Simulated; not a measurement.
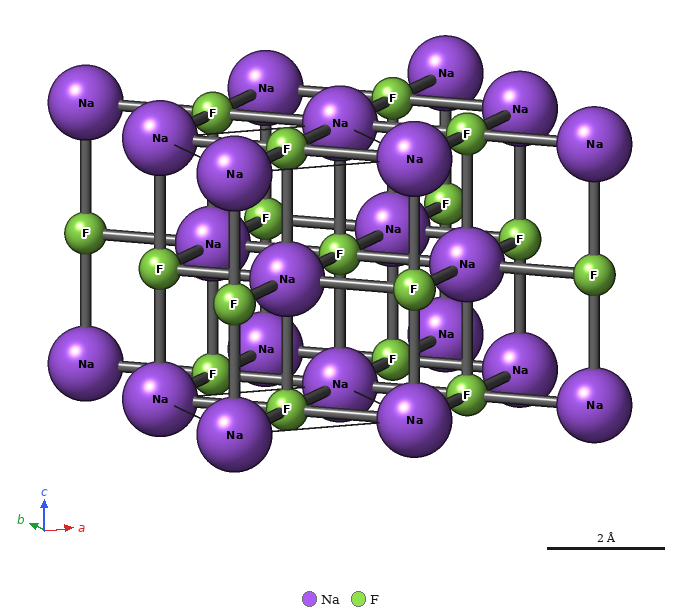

**Figure 1.** The structure as given in the input (ball-and-stick view of the cell 2 times as large as that of the calculation, set on its symmetry axes, repeated 2 × 2 × 1, seen slightly off an axis). Near neighbours in the crystal (not all of them lie inside the picture): Na has 6 F at 2.28 to 2.35 Å; F has 6 Na at 2.28 to 2.35 Å.

## NaF: band-structure calculation

System: NaF (2 atoms in the cell).
Method: DFT, PBE, plane waves, PAW, no spin polarisation.

The structure was built on a prototype by a generator. The geometry comes from this level: r2SCAN (a point of a series of strains). It belongs to a series of runs on one base structure; here: epitaxial_xy strain +2.5%.

## The program's output
```
scf.n_extra_bands = 4 over 8 filled bands (N_el = 16.0): the run solves 12 bands
Engine: dft, aarch64-unknown-linux-gnu
Pseudopotentials: kind: paw
Pseudopotential: Na, paw, valence charge 9, recommended cutoff 420 eV (normal), Na.paw
Pseudopotential: F, paw, valence charge 7, recommended cutoff 420 eV (normal), F.paw
Functional definition: PBE
  parameter kappa = 0.804
  parameter beta = 0.06672455060314922
  exchange = pbe_x(kappa = kappa, mu = beta*pi^2/3)
  correlation = pbe_c(beta = beta)
Crystal: 2 atoms, lattice volume = 25.243 Å³
Basis set: ecut = 420 eV, 515 PW (Γ), exchange–correlation on 48×48×48 points (8 copies of the dense FFT grid, shifted against one another)
Bands: 12, of which v1, the nominal top of the filled ones, is band 8 counted from 1 (7 counted from 0)
Symmetry: 16 space group operations
Space group: I4/mmm (ITA 139), of the structure as read, at distance tolerance 2.9e-5 Å
k-points: 102 of 1000
Non-local potential: Na, projectors of the file, l = 0: 3, l = 1: 2, l = 2: 1
Non-local potential: F, projectors of the file, l = 0: 2, l = 1: 2, l = 2: 1
PAW form: soft (Blöchl's): semilocal exchange-correlation on the pseudo side does not see the compensation charge
PAW one-centre angular grid: Na, 110 points (default); XC on 64 Gauss nodes
PAW one-centre angular grid: F, 110 points (default); XC on 64 Gauss nodes
Initial density: superposition of atomic densities (neutral atoms: chi_scale 0, normalization atom), corrected by the library's trained network
Initial wavefunctions: pseudopotential atomic-orbital guess
Functional: x = pbe(κ = 0.804, μ = 0.2195149727645171), c = pbe(β = 0.06672455060314922)
SCF iter   1: F=—  HF=-2297.423586 eV  |F-HF|=—  |Δ(HF+E_count)|=         —  Δρ=7.78e-4  dr2=1.02e-4  ethr=1.77e-3  ⟨swp⟩=5.9  Hψ=6934  notcnv=0
preconditioner: auto → none  [insulator: Δε(μ)=6.230 eV  Ē_g=26.288 eV  σ=0.020 eV  W_gap=1.00  n_scr=8 (ndim 8)  ℏωp=27.7 eV  f_vac=0.116  D(μ)=0.00/eV (n_scr^D=0)  ε∞_Penn≈2.1]
SCF iter   2: F=—  HF=-2297.423240 eV  |F-HF|=—  |Δ(HF+E_count)|=   3.46e-4  Δρ=1.05e-3  dr2=1.57e-4  ethr=6.39e-7  ⟨swp⟩=2.2  Hψ=3029  notcnv=0
SCF iter   3: F=—  HF=-2297.423211 eV  |F-HF|=—  |Δ(HF+E_count)|=   2.95e-5  Δρ=3.38e-4  dr2=1.37e-5  ethr=6.39e-7  ⟨swp⟩=2.0  Hψ=1492  notcnv=0
SCF iter   4: F=—  HF=-2297.423192 eV  |F-HF|=—  |Δ(HF+E_count)|=   1.93e-5  Δρ=4.72e-5  dr2=2.33e-7  ethr=8.57e-8  ⟨swp⟩=2.9  Hψ=2002  notcnv=0
SCF iter   5: F=—  HF=-2297.423193 eV  |F-HF|=—  |Δ(HF+E_count)|=   1.22e-6  Δρ=5.47e-5  dr2=5.10e-7  ethr=1.45e-9  ⟨swp⟩=2.0  Hψ=1937  notcnv=0
SCF iter   6: F=-2297.423193 eV  HF=-2297.423193 eV  |F-HF|=4.96e-8  |Δ(HF+E_count)|=   1.37e-7  Δρ=1.78e-5  dr2=5.52e-8  ethr=6.25e-10  ⟨swp⟩=5.0  Hψ=6348  notcnv=0
SCF 1 converged in 6 iterations: F = -2297.423193 eV  dr2 = 5.52e-8
  greatest PAW one-centre occupation: 0.999 electrons in one spin orbital (limit 2), on the Na atom at site 0 (counted from 0), in its partial waves of l = 0
```

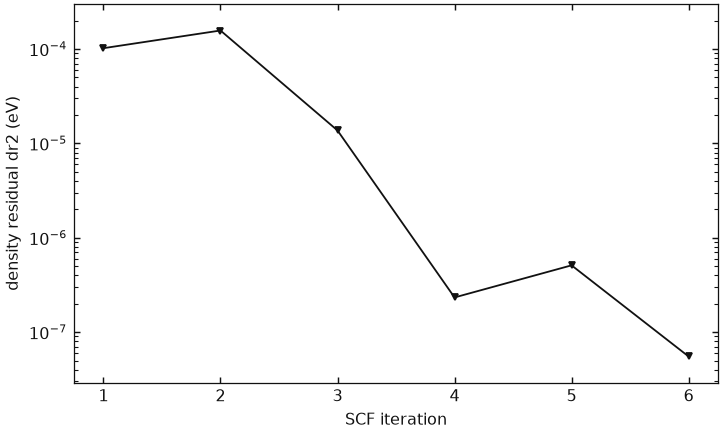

**Figure 2.** Convergence of the self-consistent field: density residual dr2 against the SCF iteration. The residual comes down, with one marked jump up, by a factor of about 2, at step 5.

```
NSCF: frozen V_eff on 6 k-points
SCF converged after 6 iterations
Free energy (F): -2297.423193 eV
Harris-Foulkes:  -2297.423193 eV  (|F-HF|=4.96e-8)
Internal energy: -2297.423193 eV  (E = F + TS)
E sigma→0 (E₀):  -2297.423193 eV
Fermi energy:    4.053548 eV
--- Per-component energies (eV) ---
  E_band       = -235.391871
  E_kinetic    = 329.126300
  E_local      = -1702.629787  (includes V_loc(G=0)·N_el)
  E_nonlocal   = 188.679149
  E_hartree    = 604.630710
  E_xc         = -120.170050
  E_vxc        = -154.141956  (∫ρ·V_xc dr)
  E_paw        = -463.627834  (= ΣΔE_a)
  E_vpaw       = -105.681566  (= ΣTr[D̂ρ^β])
  E_aug_tail   = 0.002057  (compensation charges beyond the density's cutoff)
  E_ewald      = -1133.433737
  E_smearing   = -0.000000  (= −TS)
  E_closure    = -0.000000  (closes the sum)
  Σ components = -2297.423193   (vs F -2297.423193, Δ=0.00e0)
--- Forces (eV/Å), atoms counted from 1 ---
  atom   1  Na    -0.00000000     0.00000000    -0.00000000
  atom   2  F      0.00000000     0.00000000    -0.00000000
  max |Σ_I F_I| component: 2.48e-29 eV/Å
--- Stress (GPa, compression-positive) ---
        0.547737       0.000000       0.000000
        0.000000       0.547737       0.000000
        0.000000       0.000000       3.421906
  P = ⅓ Tr σ = 1.5058 GPa (15.058 kbar)
--- Band table (eV; the first three rows and the last of 102) ---
  k-point 0: bands = ["-46.2056", "-18.2265", "-18.0754", "-18.0754", "-18.0652", "0.9095", "0.9129", "0.9129", "7.1473", "19.7293", "19.7293", "19.9611"]
  k-point 1: bands = ["-46.2044", "-18.3980", "-18.0769", "-18.0705", "-17.8874", "0.7198", "0.8875", "0.8876", "7.5004", "18.5290", "19.8695", "20.0430"]
  k-point 2: bands = ["-46.2013", "-18.5970", "-18.0809", "-18.0724", "-17.6571", "0.2786", "0.8217", "0.8289", "8.4122", "16.7737", "20.2047", "20.4566"]
  k-point 101: bands = ["-46.1884", "-18.1994", "-18.1310", "-18.1310", "-17.9833", "-0.3004", "0.4790", "0.4790", "13.9686", "14.2543", "14.4940", "20.2233"]
```

## File bands.tsv
```
# k_distance	band_0	band_1	band_2	band_3	band_4	band_5	band_6	band_7	band_8	band_9	band_10	band_11
# fermi_ev = 4.053548
# lock_threshold_ev = 1e-6
# [0, 0, 0] at k_distance = 0.000000
# [0.5, 0, 0.5] at k_distance = 1.334238
# [0.625, 0.25, 0.625] at k_distance = 1.814115
# [0.375, 0.375, 0.75] at k_distance = 2.635900
# [0.5, 0.5, 0.5] at k_distance = 3.471726
# [0.5, 0.25, 0.75] at k_distance = 4.431481
# levels_relative_to = fermi_ev
# free_energy_ev = -2297.423193
# largest_residual_norms_ev = 3.738e-4 6.156e-4 4.968e-4 5.264e-4 7.321e-4 1.023e-3 6.099e-4 6.518e-4 4.450e-4 9.246e-4 8.057e-4 2.031e-3
0.000000	-50.259125	-22.280007	-22.128935	-22.128935	-22.118705	-3.144056	-3.140696	-3.140696	3.093802	15.675734	15.675734	15.907586
1.334238	-50.243658	-22.260952	-22.171581	-22.171548	-22.052396	-4.408336	-3.544468	-3.495073	9.742598	10.246968	10.294986	16.415893
1.814115	-50.243683	-22.589095	-22.237088	-22.158414	-21.635940	-4.189976	-3.952851	-3.487326	9.698023	9.844895	11.404063	16.142658
2.635900	-50.242669	-22.539053	-22.229551	-22.170604	-21.690064	-4.149557	-3.957253	-3.529413	9.449068	10.264919	11.498108	15.933727
3.471726	-50.246840	-22.935273	-22.144702	-22.131271	-21.341707	-4.691308	-3.399621	-3.375804	7.557098	9.209943	16.506813	17.145344
4.431481	-50.242732	-22.516984	-22.222524	-22.212074	-21.677395	-4.021241	-3.977660	-3.681008	9.809748	10.234015	11.919557	13.519029
```

## File v_z.tsv
```
# z_ang	v_es[eV]	v_tot[eV]
# format = dft-planar-average/11
# xc	pbe
# density_cutoff_ev	1680
# datasets	Na=:simpson_from_first_knot:soft	F=:simpson_from_first_knot:soft
# lattice	0.000000000	2.354597290	2.276559675
# lattice	2.354597290	0.000000000	2.276559675
# lattice	2.354597290	2.354597290	0.000000000
# sites	2
# site	11	0.000000000	0.000000000	0.000000000
# site	9	2.354597290	2.354597290	2.276559675
0.000000	-2.290989e0	-1.048240e1
0.138746	-1.877442e0	-1.005761e1
0.277492	-7.389204e-1	-8.886070e0
0.416238	8.924017e-1	-7.209305e0
0.554984	2.631729e0	-5.424736e0
0.693730	4.175478e0	-3.861398e0
0.832476	4.941454e0	-3.180838e0
0.971222	4.630862e0	-3.758965e0
1.109968	3.825814e0	-4.966673e0
1.248714	2.960406e0	-6.237531e0
1.387460	2.219243e0	-7.310772e0
1.526206	1.755525e0	-8.010311e0
1.664952	1.612933e0	-8.243540e0
1.803698	1.755525e0	-8.010311e0
1.942444	2.219243e0	-7.310772e0
2.081190	2.960406e0	-6.237531e0
2.219936	3.825814e0	-4.966673e0
2.358682	4.630862e0	-3.758965e0
2.497428	4.941454e0	-3.180838e0
2.636174	4.175478e0	-3.861398e0
2.774920	2.631729e0	-5.424736e0
2.913665	8.924017e-1	-7.209305e0
3.052411	-7.389204e-1	-8.886070e0
3.191157	-1.877442e0	-1.005761e1
```

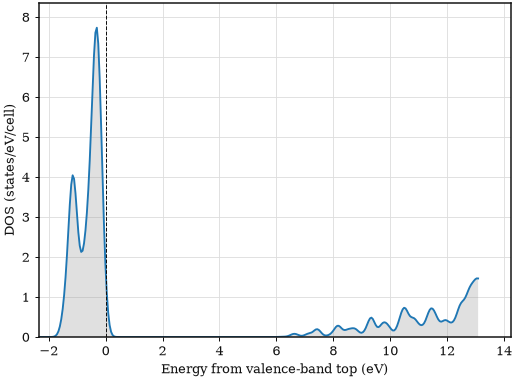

**Figure 3.** Density of states (the curve is built from the levels of the k mesh with Gaussians 0.3 eV wide, which also blur the band edges), with energies from the valence-band top. There is a gap of 6.23 eV on the k-point mesh. Small ripples come from the finite k-point mesh.

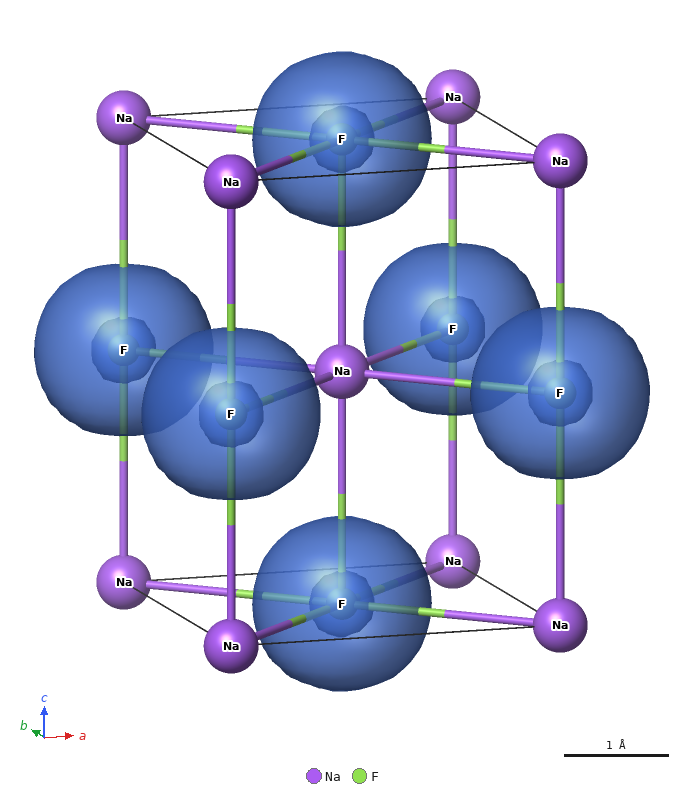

**Figure 4.** Isosurface of the ELF at 0.7 (blue), seen slightly off an axis. Core shells and regions of very low density are left out. Sticks mark near contacts. The outline is the cell set on symmetry axes. Along the contacts the grid gives the following. Na–F (2.28 Å): the ELF is about 0.05 at the midpoint (a closed-shell, largely ionic contact). The plotted fields are those of the smooth pseudo-waves, so they aren't physical inside the PAW spheres.

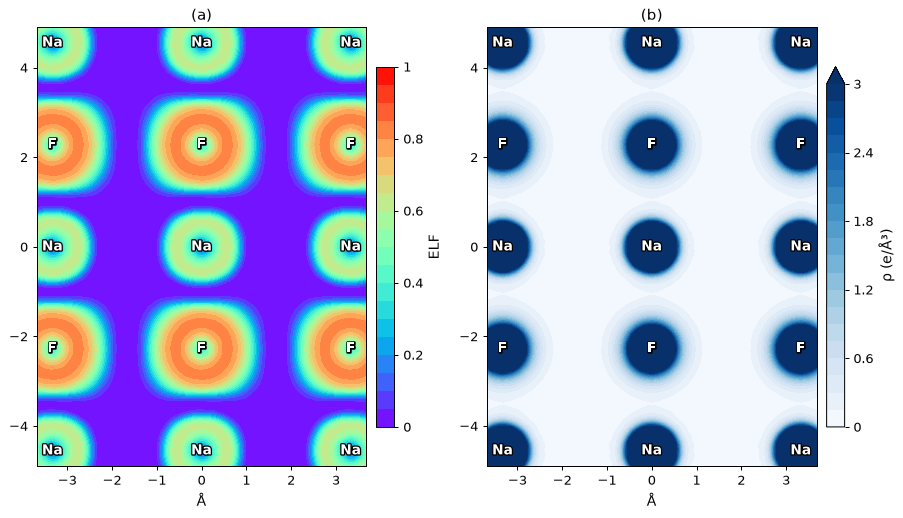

**Figure 5.** (a) electron localisation function; (b) valence electron density on the (100) plane of the conventional cell. The section cuts through Na and F sites. Na–F (2.28 Å): ρ at the midpoint is about 0.16 e/Å³; the ELF is about 0.05 at the midpoint (a closed-shell, largely ionic contact). Away from the nuclei the density in this plane falls to 0.02 e/Å³ at its lowest. The strong features right at Na lie inside the PAW spheres (semicore, d or f shells) and say nothing about bonding.

The run was set up as follows.

## Input file
```yaml
crystal:
  lattice:
    - [0.0, 2.3545972903, 2.2765596754]
    - [2.3545972903, 0.0, 2.2765596754]
    - [2.3545972903, 2.3545972903, 0.0]
  atoms:
    - { symbol: Na, position: [0.0, 0.0, 0.0] }
    - { symbol: F, position: [0.5, 0.5, 0.5] }
kpoints:
  mp_grid: { grid: [10, 10, 10] }
  band_path:
    path:
      - [0.0, 0.0, 0.0]
      - [0.5, 0.0, 0.5]
      - [0.625, 0.25, 0.625]
      - [0.375, 0.375, 0.75]
      - [0.5, 0.5, 0.5]
      - [0.5, 0.25, 0.75]
    npoints: 1
hamiltonian:
  xc: pbe
scf:
  occupations: { method: fermi_dirac, width: 0.02 }
  n_extra_bands: 4
output:
  forces: true
  stress: true
  eigenvalues: true
  write_density: true
  write_potential: true
  elf: true
  volumetric_format: npy
```

Launched with:
```bash
dft run input.yaml --threads 4 --pin off --max-ram 4608MiB --backend cpu --events-out ev --progress --plain --runs-dir out
```

## Key numbers

- outcome: converged
- space group (tolerance 0.01 Å): I4/mmm (139)
- electrons treated: 16
- free energy: −2297.4232 eV
- Fermi energy: 4.054 eV
- gap on the k-point mesh: 6.23 eV
- pressure: 1.51 GPa
- largest force (length of the vector): under 0.001 eV/Å
- hardware: 4 threads of Arm Neoverse V1, 24 GiB of memory available, shared host
- wall time: 0.83 s (CPU time 2.7 s)
- peak memory: 0.29 GiB
